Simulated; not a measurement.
```
Th Pb
1.0
     4.95863    0.00000    0.00000
     0.00000    4.95863    0.00000
     0.00000    0.00000    4.95863
Th Pb
1 3
Cartesian
  0.0000 0.0000 0.0000
  0.0000 2.4793 2.4793
  2.4793 2.4793 0.0000
  2.4793 0.0000 2.4793
```

Space group Pm-3m; started from the AuCu3 prototype; changed on purpose from its base cell (volume × 1.040); computed pressure about −2 GPa in this cell.

Level of theory: DFT r2SCAN, scalar-relativistic, plane waves, PAW.

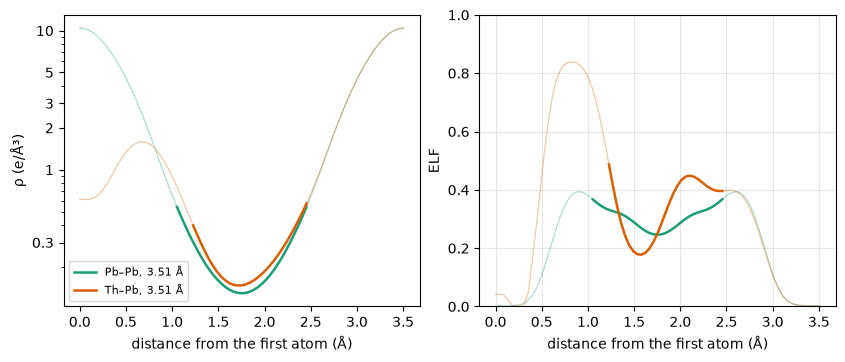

ThPb3. Valence pseudo-density and electron localisation function along straight lines between neighbouring atoms. Thin, pale parts lie inside the atomic spheres.

The density is the valence pseudo-density of a PAW calculation; it isn't the true density close to the nuclei.

**Compare the contacts.**

Pb–Pb (3.51 Å): the density is about 0.13 e/Å³ at the midpoint; the ELF is about 0.25 at the midpoint (no shared electron pair shows on this line).
Th–Pb (3.51 Å): the density is about 0.15 e/Å³ at the midpoint; the ELF is about 0.25 at the midpoint (no localised pair shows between them).

Run time: a run of the r2SCAN single point behind this (4 atoms in its input) needed 7.3 s (wall time) on 4 threads of Arm Neoverse V2, with a peak memory of 0.84 GiB. Launch command: `dft run input.yaml --threads 4 --pin off --max-ram 6144MiB --backend cpu --events-out ev --progress --plain --runs-dir out`. The host was shared, and the program was a development build.
